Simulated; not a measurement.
# Calculations on Si47C48H

## 1. Relaxation

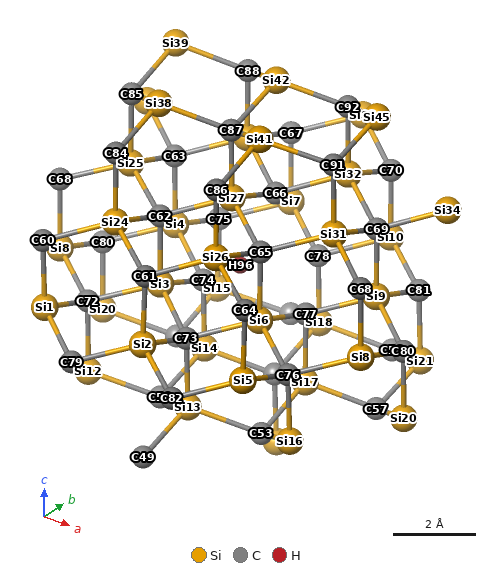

This is the input geometry for a relaxation of a defect cell of composition Si$_{47}$C$_{48}$H (cell charge −1). Style: ball-and-stick. Shown: the atoms within 5.8 Å of the atom that moves most (axes of the cell of the calculation (origin shifted)), from a free direction.

All numbers below come from DFT, PBEsol, PAW, plane waves.

(plane-wave cutoff 420 eV; k-point mesh 1 × 1 × 1; mesh shifted by (0.25, 0.25, 0.25); collinear spin; atoms relaxed in a fixed cell; force threshold 0.03 eV/Å; at most 80 steps)

```xyz
96
Lattice="9.2342 0.0000 0.0000 0.0000 10.6627 0.0000 0.0000 0.0000 10.0759" Properties=species:S:1:pos:R:3 pbc="T T T"
Si    0.0088    0.0272    5.0292
Si    3.0604   10.6269    5.0285
Si    1.5376    2.6912    5.0258
Si    0.0039    5.3227    5.0278
Si    6.1155   10.6546    5.0254
Si    4.5691    2.7061    5.0061
Si    1.5206    8.0021    5.0073
Si    7.6996    2.6793    5.0223
Si    6.1392    5.3642    5.0293
Si    4.6114    7.9633    5.0528
Si    7.7037    8.0363    5.0511
Si    0.0183    1.7783    2.4887
Si    3.0912    1.7608    2.5200
Si    1.5754    4.4309    2.4935
Si    9.2111    7.0596    2.4895
Si    6.1766    1.8154    2.5563
Si    4.6321    4.4793    2.5384
Si    3.0677    7.1113    2.5265
Si    1.5314    9.7576    2.4806
Si    7.6885    4.4324    2.5495
Si    6.2091    7.0617    2.5213
Si    4.6261    9.7918    2.5072
Si    7.6992    9.8102    2.4966
Si    1.5250    0.8828    7.5422
Si    9.2076    3.5489    7.5074
Si    4.6140    0.8800    7.5670
Si    3.0975    3.5302    7.5823
Si    1.5380    6.2052    7.5819
Si    0.0188    8.8756    7.5684
Si    7.6836    0.8669    7.5398
Si    6.1937    3.5753    7.5723
Si    4.6301    6.2209    7.5740
Si    3.0622    8.8826    7.5418
Si    7.6782    6.2298    7.5644
Si    6.1527    8.8628    7.5380
Si    9.2067   10.6268   10.0567
Si    3.1138   10.6560    0.0060
Si    1.5221    2.6518   10.0710
Si    9.2205    5.3552   10.0728
Si    6.1658    0.0204    0.0101
Si    4.5941    2.6794   10.0690
Si    3.0765    5.3636   10.0478
Si    1.5446    7.9754   10.0707
Si    7.7135    2.6825    0.0044
Si    6.1915    5.3296   10.0671
Si    4.6331    7.9831    0.0091
Si    7.6727    8.0145    0.0284
C     9.2157   10.6537    1.8804
C     3.0711   10.6344    1.8898
C     1.5605    2.6567    1.8930
C     0.0052    5.3645    1.9006
C     6.1623    0.0177    1.8671
C     4.6605    2.6594    1.8984
C     3.0369    5.3315    1.8571
C     1.5257    7.9808    1.8830
C     7.6632    2.6825    1.8705
C     6.1395    5.3607    1.9058
C     4.6225    8.0026    1.8847
C     7.7423    7.9750    1.9034
C     9.2203   10.6405    6.9050
C     3.0996    0.0218    6.9133
C     1.5452    2.6728    6.9325
C     0.0014    5.2941    6.9511
C     6.1638    0.0191    6.9806
C     4.6172    2.6869    6.9322
C     3.0710    5.3349    6.9096
C     1.5101    8.0204    6.9078
C     7.7090    2.6628    6.9473
C     6.1744    5.3448    6.9292
C     4.6363    7.9515    6.9199
C     7.7272    7.9880    6.9160
C     9.2286    1.7841    4.4359
C     3.0509    1.7465    4.4158
C     1.5456    4.4157    4.3805
C     0.0061    7.1042    4.4130
C     6.1503    1.7714    4.4169
C     4.6488    4.4746    4.4364
C     3.0471    7.0932    4.3900
C     1.4962    9.8091    4.3831
C     7.6950    4.4154    4.4250
C     6.1251    7.1102    4.4333
C     4.5958    9.7783    4.4026
C     7.7273    9.7411    4.4258
C     1.5291    0.9010    9.4508
C     0.0196    3.5283    9.4605
C     4.6211    0.8969    9.4447
C     3.0509    3.5650    9.4285
C     1.5521    6.2218    9.4387
C     9.2078    8.8925    9.4437
C     7.6944    0.8804    9.4608
C     6.1916    3.5619    9.5007
C     4.6163    6.2259    9.4467
C     3.0792    8.8703    9.4312
C     7.7078    6.2313    9.4192
C     6.1347    8.8715    9.4505
H     3.0981    3.8632    5.5539
```

Question: Where does the relaxation end?

Answer: The energy falls by 5.499 eV per cell of the calculation in 10 geometry steps. The largest force component goes from 2.5 to 0.017 eV/Å. H96 moves most: 1.49 Å along [0 3 1]. Largest moves by element: H 1.49 Å, C 0.17 Å, Si 0.06 Å. The cell stays as it was. Some distances before and after: Si6–H96 1.950 → 3.178 Å, C66–H96 2.001 → 1.110 Å, Si15–C51 1.795 → 1.883 Å, Si10–C78 1.909 → 1.830 Å. New near contacts form: C66–H96 (2.00 → 1.11 Å). Among the angles between lasting bonds that change: C78–Si7–C79 111.1° → 104.8°, Si6–C77–Si17 108.0° → 113.7°, Si3–C74–Si4 108.9° → 114.1°. The program noted that the starting moments weren't kept.

The end point in the same view:

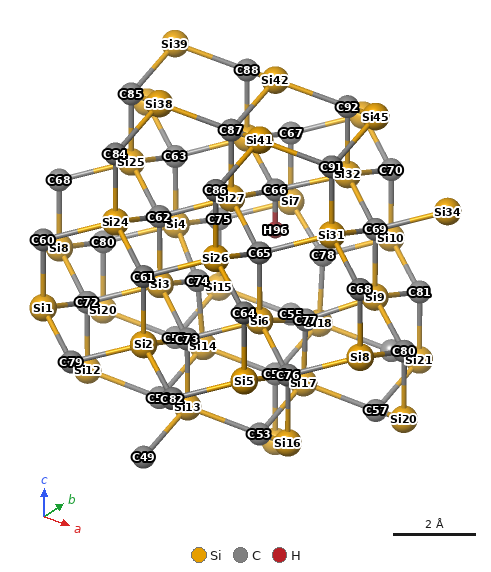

Limits of the set-up: the cell is charged, on a uniform background, and energies carry no finite-size correction.

## 2. Relaxation

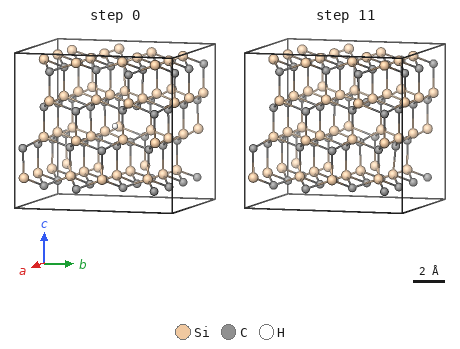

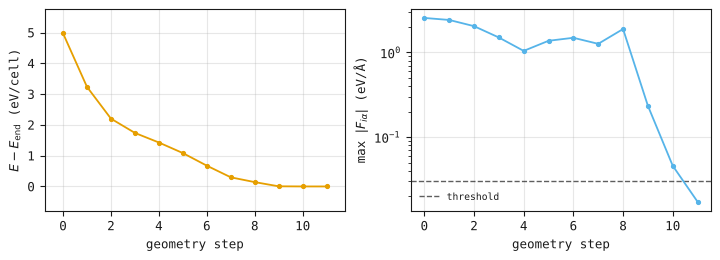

First and last geometry of a relaxation of a defect cell of composition Si$_{47}$C$_{48}$H, with the history of the run. The picture is a ball-and-stick view of the cell of the calculation (origin shifted), seen slightly off an axis.

Level of theory: DFT, PBEsol, PAW, plane waves. Settings: plane-wave cutoff 420 eV; k-point mesh 1 × 1 × 1; mesh shifted by (0.25, 0.25, 0.25); collinear spin; atoms relaxed in a fixed cell; force threshold 0.03 eV/Å; at most 80 steps.

### Did the run converge, and what did it change?

It converged. The largest move is that of the H atom, 1.47 Å along [2 3 −2]. By element the largest moves are H 1.47 Å, C 0.23 Å, Si 0.08 Å. The lattice vectors keep their values. Some distances before and after: C–H 2.007 → 1.121 Å, H–Si 1.950 → 2.459 Å, C–Si 1.795 → 1.884 Å, C–Si 1.926 → 1.841 Å. New near contacts form: C–H (2.01 → 1.12 Å). Among the angles between lasting bonds that change: C–Si–C 111.1° → 102.6°, Si–C–Si 107.5° → 115.0°, C–Si–C 110.0° → 103.1°. After 11 geometry steps the energy has fallen by 4.976 eV per cell of the calculation. Largest force component: 2.6 eV/Å at the start, 0.017 eV/Å at the end.

## 3. Defect

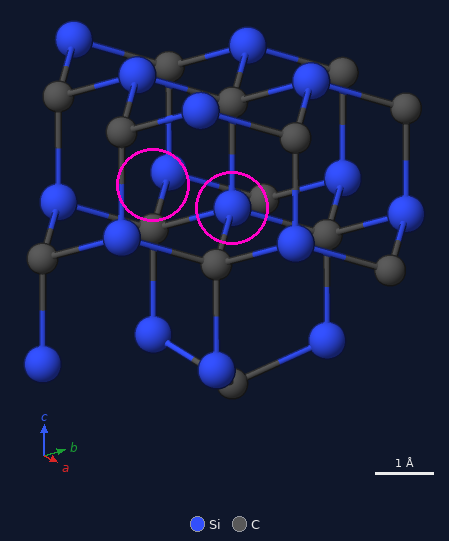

Perfect SiC. A ball-and-stick model of the atoms within 4.1 Å of one point, seen slightly off an axis.

These are results of an electronic-structure code, DFT, PBEsol, PAW, plane waves, not measurements. (plane-wave cutoff 420 eV; k-point mesh 1 × 1 × 1; mesh shifted by (0.25, 0.25, 0.25); collinear spin) Fermi-Dirac smearing of 0.01 eV. The axes drawn are those of the host's conventional cell.

A silicon atom is taken out (a vacancy) and an extra hydrogen atom is put between the host's atoms (an interstitial), the two sites 1.6 Å apart at the ringed places, in charge state 0. The supercell has 96 sites, and the atoms are relaxed at the host's cell.

How do the neighbours respond?

Around the empty Si site the host had 4 C at 1.88 to 1.89 Å; after relaxation the nearest atoms are 1 H at 0.81 Å. The H atom starts at a place that has, in the undisturbed host, about 1 Si at 1.58 Å around it and ends with 1 C at 1.12 Å. Of the host's atoms, a carbon atom moves furthest from its site, by 0.21 Å. The H atom itself moves about 1.48 Å from where it was put, the exact value depending on how a shift of the host is counted. The cell's net moment is 3.00 μB.

The relaxed defect, seen from the same direction:

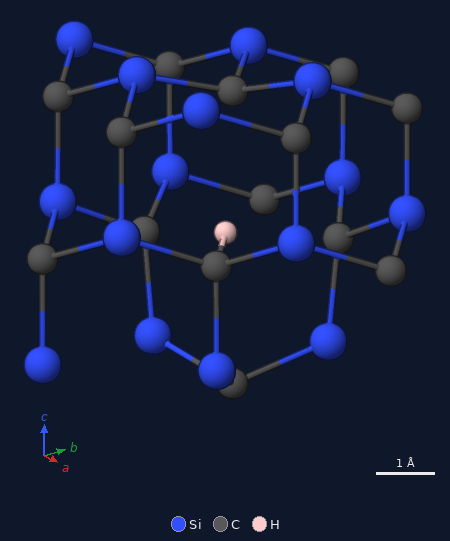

Of two timed runs behind this (PBEsol relaxation; inputs of 96 atoms), the shorter took 3.5 min of wall time and the longer 3.8 min, on 7 threads (processor not recorded). The program was a development build.
